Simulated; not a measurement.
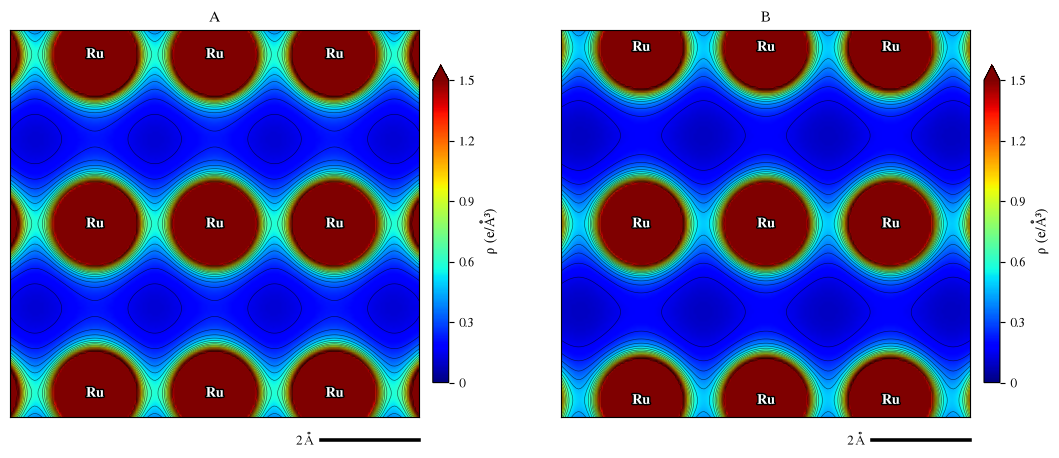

Ru. The valence charge density (pseudo) of two cells that differ in size, on the (011) plane of each (indices in the axes of the calculation cell), at one length scale and on one colour scale; one has 14.6 and the other 16.5 Å³ an atom.

Computed with DFT, PBE, plane waves (420 eV) with PAW, scalar-relativistic.

The density is the valence pseudo-density of a PAW calculation; it isn't the true density close to the nuclei.

The larger cell:

```yaml
crystal:
  lattice:
    - [2.54399, 0.00000, 0.00000]
    - [0.00000, 2.54399, 0.00000]
    - [0.00000, 0.00000, 2.54399]
  atoms:
    - { symbol: Ru, position: [0.00000, 0.00000, 0.00000] }
```

The smaller cell: a = 2.442 Å, b = 2.442 Å, c = 2.442 Å, α = 90.00°, β = 90.00°, γ = 90.00°.

Question: Which panel shows the smaller cell, and what does the compression change?

Answer: Panel A is the smaller cell, by 12 % in volume. From the larger cell to the smaller, Ru–Ru goes from 2.54 to 2.44 Å, and the density at its midpoint from 0.49 to 0.58 e/Å³; the pressure goes from −8 to 22 GPa.

Of two timed runs behind this (PBE equation of state), the shorter took 2.9 s of wall time and the longer 4 s, on 2 threads of Arm Neoverse V2. Launch command: `dft run input.yaml --threads 2 --pin off --max-ram 6144MiB --backend cpu --events-out ev --progress --plain --runs-dir out`. The hosts were shared with other jobs. The program was a development build.
